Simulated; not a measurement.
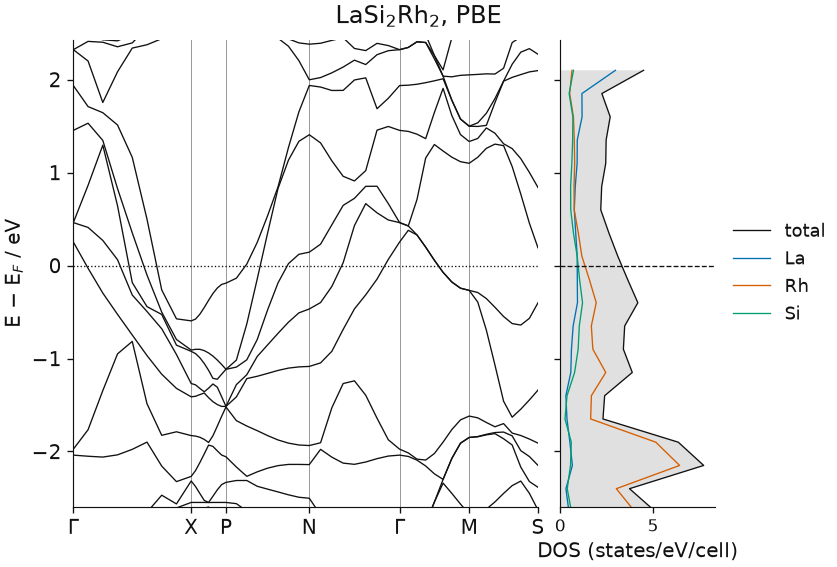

The picture comes from a calculation with the program.

Band structure and density of states. Energies are counted from the Fermi level. The path runs straight from each named point to the next. The partial curves are projected on Löwdin-orthogonalised atomic shells.

This input was run:

```
crystal:
  lattice:
    - [0.0, 4.196846, 0.0]
    - [4.196846, 0.0, 0.0]
    - [2.098423, 2.098423, -5.027271]
  atoms:
    - { symbol: Si, position: [0.75, 0.25, 0.5] }
    - { symbol: Si, position: [0.25, 0.75, 0.5] }
    - { symbol: Rh, position: [0.375, 0.375, 0.25] }
    - { symbol: Rh, position: [0.625, 0.625, 0.75] }
    - { symbol: La, position: [0.0, 0.0, 0.0] }
  symmetry: { tolerance: 0.0003 }
kpoints:
  mp_grid: { grid: [9, 9, 7], shift: [0, 0, 0] }
  band_path:
    path:
      - [0.0, 0.0, 0.0]
      - [0.5, 0.5, 0.5]
      - [0.5, 0.5, 0.25]
      - [0.0, 0.5, 0.0]
      - [0.0, 0.0, 0.0]
      - [0.0, 0.0, -0.5]
      - [0.0, 0.41288529, -0.29355735]
    npoints: 8
magnetization:
  spin_polarized: false
scf:
  occupations: { method: fermi_dirac, width: 0.131 }
  lower_state_search: "off"
  max_iter: 200
hamiltonian:
  pseudopotentials: { kind: paw }
  xc: pbe
basis:
  ecutwfc: 420
  fft_grid_basis: typed
output:
  forces: true
  stress: true
  eigenvalues: true
  bader: true
  populations: true
  elf: true
  write_potential: true
  volumetric_format: npy
  dos:
    e_range: [-12, 8]
    de: 0.05
    projected: { site_lists: { La: [La], Rh: [Rh], Si: [Si] } }
checkpoint:
  read: saved_state
```

Question: Is there a gap at the Fermi level?

Answer: A metal: 5 bands cross the Fermi level along this path.

Question: What is the density of states at the Fermi level?

Answer: The density of states at the Fermi level is about 3.4 per eV and cell (mean within 0.25 eV), or 0.67 per atom.

The structure was built from a prototype or by substitution, so it need not be a known phase. The atoms aren't at rest in this cell (largest force 1.7 eV/Å), so the relaxed material can differ.

Cost: the run behind this (5 atoms in its input) took 2.6 min (wall time) on one thread (processor not recorded). The program was a development build.
